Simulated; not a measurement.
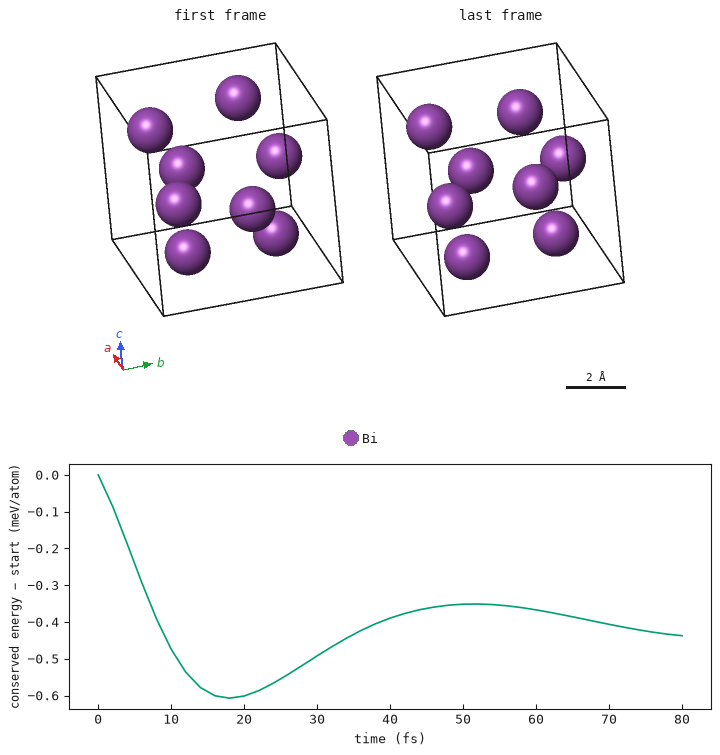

Molecular dynamics of an 8-atom cell of Bi, 80 fs long. Style: spheres-only. Shown: the simulation cell, from a free direction.

Theory: DFT, PAW plane waves, PBE. Run with plane-wave cutoff 420 eV; k-point mesh 3 × 2 × 3; Fermi-Dirac smearing 0.05 eV; Nosé-Hoover thermostat (NVT); set temperature 1200 K; time step 2 fs.

The input:
```yaml
crystal:
  lattice:
    - [-0.561147, -5.265625, -3.753595]
    - [-4.903557, 2.408007, -3.779355]
    - [4.819177, 2.549175, -3.574361]
  atoms:
    - { symbol: Bi, position: [0.29436, 0.23743, 0.205168] }
    - { symbol: Bi, position: [0.2826, 0.787107, 0.68739] }
    - { symbol: Bi, position: [0.770728, 0.212444, 0.734891] }
    - { symbol: Bi, position: [0.727068, 0.718959, 0.168148] }
    - { symbol: Bi, position: [0.250425, 0.240152, 0.73757] }
    - { symbol: Bi, position: [0.259277, 0.721028, 0.2379] }
    - { symbol: Bi, position: [0.70536, 0.312625, 0.291935] }
    - { symbol: Bi, position: [0.781434, 0.712838, 0.824215] }
kpoints:
  mp_grid: { grid: [3, 2, 3] }
magnetization:
  spin_polarized: false
scf:
  occupations: { method: fermi_dirac, width: 0.05 }
hamiltonian:
  pseudopotentials: { kind: paw }
  xc: pbe
basis:
  ecutwfc: 420
md:
  timestep: 2.0
  n_steps: 40
  ensemble: nvt_nose_hoover
  temperature: 1200.0
  initial_velocities: maxwell_boltzmann
  seed: 865491
```

Command:
```bash
dft run input.yaml --threads 2 --pin off --max-ram 2560MiB --backend cpu --events-out ev --progress --plain --runs-dir out
```

How well is the energy conserved, and can the run be trusted?

The conserved quantity stays between −0.61 and 0 meV per atom of its start. A straight-line fit has a slope that amounts to −0.011 meV per atom over 80 fs (under 0.1 % of the mean kinetic energy), and the ripple about it is 0.1 % of the kinetic energy's fluctuation. With a drift under 2 % and a ripple under 7 %, the integration is accurate. Over the second half the temperature averages 3076 K (spread ±486 K). That is above the set 1200 K, because the structure releases potential energy faster than the thermostat removes it. The potential energy in the second half lies on average 414 meV per atom below the first frame. The first frame is far from relaxed (forces up to 13.6 eV/Å), so much of the motion is the structure settling.

Limits of the set-up: the k-point mesh may be coarse for a cell with partly filled bands.

Cost: the run behind this (8 atoms in its input) took 7.7 min on 2 threads (processor not recorded). The program was a development build.
